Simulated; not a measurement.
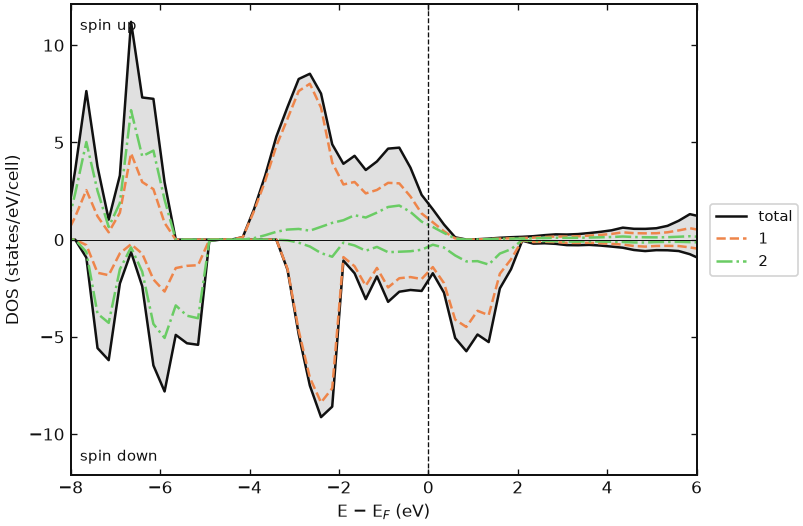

Density of states. Energies are counted from the Fermi level. The partial curves are projected on Löwdin-orthogonalised atomic shells. Spin-down states are drawn negative.

The material is NiO, space group P6_3mc, 8 atoms in the cell, a structure borrowed from another compound.

Computed with an electronic-structure code: DFT with LDA, PAW plane waves, U = 3.55 eV, J = 0.72 eV on Ni d, spin-polarised, 4×8×4 k mesh, Fermi-Dirac smearing of 0.1 eV.

> Assign each number in the legend. The candidates: Ni, O.

1 is Ni; 2 is O.

> Metal or insulator, and how many states lie at the Fermi level?

It is a metal. The density of states at the Fermi level is about 4.1 per eV and cell (mean within 0.25 eV), or 0.51 per atom.

This magnetic state lies 9 meV an atom above the lowest one found. The structure was built from a prototype or by substitution, so it need not be a known phase. The atoms aren't at rest in this cell (largest force 0.7 eV/Å), so the relaxed material can differ. The cell is at 12 GPa in this functional.

The run behind this (8 atoms in its input) took 6.4 min of wall time on one thread (processor not recorded). The program was a development build.
